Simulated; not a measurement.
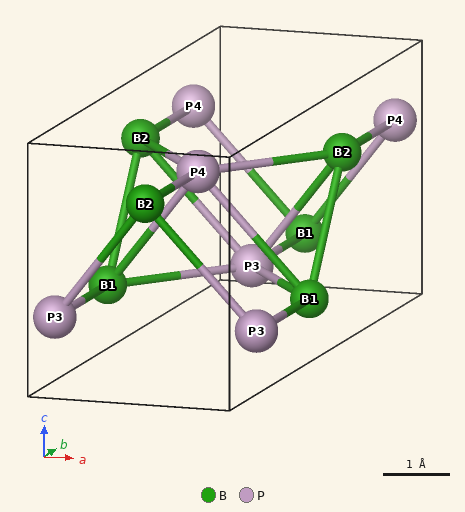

Starting structure of solid BP (a generated structure, set up in Cmcm) (coarse preliminary run). The picture is a ball-and-stick view of the conventional cell (2 times the calculation's cell), seen slightly off an axis. Lengths and directions refer to the drawn axes.

All numbers below come from DFT PBE, scalar-relativistic, plane waves, PAW.

The input:
```yaml
crystal:
  lattice:
    - [1.62228169, -4.58112202, 0.0]
    - [1.62228169, 4.58112202, 0.0]
    - [0.0, 0.0, 3.94975203]
  atoms:
    - { symbol: B, position: [0.58499999, 0.41500001, 0.25] }
    - { symbol: B, position: [0.41500001, 0.58499999, 0.75] }
    - { symbol: P, position: [0.86000001, 0.13999999, 0.25] }
    - { symbol: P, position: [0.13999999, 0.86000001, 0.75] }
basis:
  ecutwfc: 420
kpoints:
  mp_grid: { grid: [6, 6, 4] }
hamiltonian:
  xc: pbe
scf:
  occupations: { method: gaussian, width: 0.1 }
  lower_state_search: "off"
output:
  forces: true
  stress: true
  eigenvalues: true
relax:
  adjacent_minimum: "off"
  f_tol: 0.04
  max_steps: 70
  cell: { stress_tol: 0.4 }
```

Command:
```bash
dft run input.yaml --threads 1 --pin off --max-ram 2048MiB --backend cpu --events-out ev --progress --plain --runs-dir out
```

**Predict the outcome.**

The largest moves relative to the cell, 0.88 Å, are those of B1 and B2. B1 goes along −b. Largest moves by element: B 0.88 Å, P 0.07 Å. The drawn cell changes as follows: a 3.245 → 2.958 Å (−8.8 %), b 9.162 → 10.727 Å (+17.1 %), c 3.950 → 3.083 Å (−21.9 %); the volume changes by −16.7 %. Near-neighbour distances that change, for instance: B1–B2 2.515 → 3.901 Å, B1–P3 2.623 → 3.675 Å, B1–P3 (another image) 2.520 → 1.999 Å, B1–P4 2.605 → 2.147 Å. The space group stays Cmcm (No. 63). After 14 accepted moves (16 points after the start) the energy has fallen by 970 meV per atom. The largest force component goes from 0.36 to 0.018 eV/Å. Pressure: −24.05 GPa at the start and −0.04 GPa at the end. At 2 points the geometry stayed and the basis and grid were re-selected for the new cell (energy shift of 2.7 meV per atom at most each time). Cost: 40 s on 1 thread of Intel(R) Xeon(R) Platinum 8259CL CPU @ 2.50GHz (Skylake/Cascade Lake), with other jobs on the host, peak memory 0.41 GiB.

The structure at the end:

```xyz
4
Lattice="1.4789 -5.3634 0.0000 1.4789 5.3634 0.0000 0.0000 0.0000 3.0832" Properties=species:S:1:pos:R:3 pbc="T T T"
B     1.4789   -1.7920    0.7708
B     1.4789    1.7920    2.3124
P     1.4789   -3.7909    0.7708
P     1.4789    3.7909    2.3124
```

After the run, drawn alike:

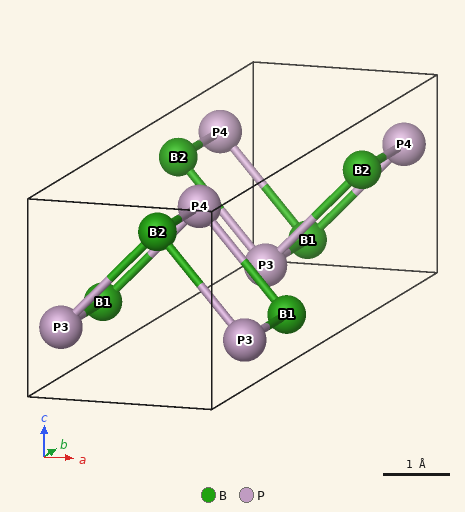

Limits of the set-up: the k-point mesh may be coarse for a cell with partly filled bands.
